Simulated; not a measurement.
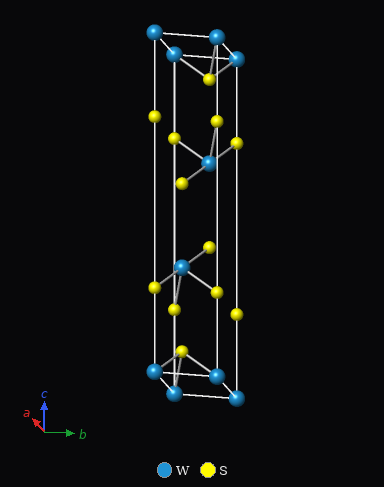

Drawn in the ball-and-stick manner and seen from a general direction. Thin lines show the conventional unit cell, with boundary atoms drawn in all their periodic places.

WS2, space group R-3m (No. 166), a = 3.20 Å, b = 3.20 Å, c = 18.26 Å, α = 90.00°, β = 90.00°, γ = 120.00°.

All computed values are from DFT, r2SCAN, plane waves, PAW. Settings: 500 eV cutoff, k-points about 0.23 Å⁻¹ apart, Fermi-Dirac smearing of 0.02 eV, no spin polarisation.

Metal or not?

No gap: in this calculation bands cross the Fermi level.

State the hydrostatic pressure.

The computed pressure is 1.3 GPa (compressed: it would expand).

Provenance: a structure type filled with these elements by a generator (whether the compound takes this form wasn't checked). Earlier steps of the study, as a rule a relaxation of our own, may have changed the cell and positions, so they can lie some per cent off the listed ones. It went into a calculation with the program.

The r2SCAN single point behind this (3 atoms in its input) took 11 s of wall time on 2 threads of Arm Neoverse V1, with a peak memory of 0.48 GiB. The host was shared, so the time is rough. The program was a development build.
